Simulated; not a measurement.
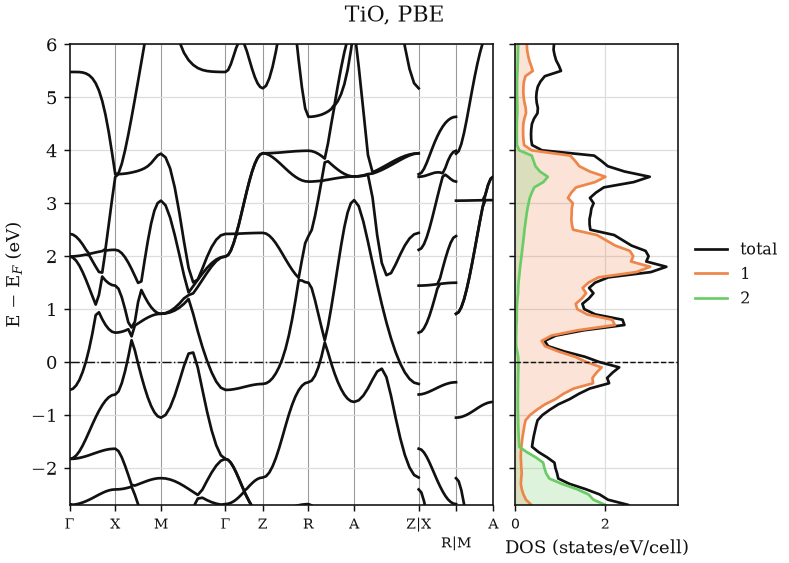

Band structure and density of states. Energies are counted from the Fermi level. The partial curves are projected on Löwdin-orthogonalised atomic shells.

Structure: TiO, space group P4/mmm, 2 atoms in the cell.

Level of theory: DFT PBE, scalar-relativistic, plane waves, PAW, no spin polarisation, 18×18×16 k mesh.

Assign each number in the legend. The candidates: O 2p, Ti 3d.

Answer. 1 is Ti 3d; 2 is O 2p.

Metal, semiconductor or insulator?

Answer. A metal: 2 bands cross the Fermi level along this path.

The structure is an invented one, so it need not be a known or stable phase.

Cost: the PBE single point behind this (2 atoms in its input) took 38 s on one thread of Arm Neoverse V2, with a peak memory of 0.54 GiB. The host was shared, and the program was a development build.
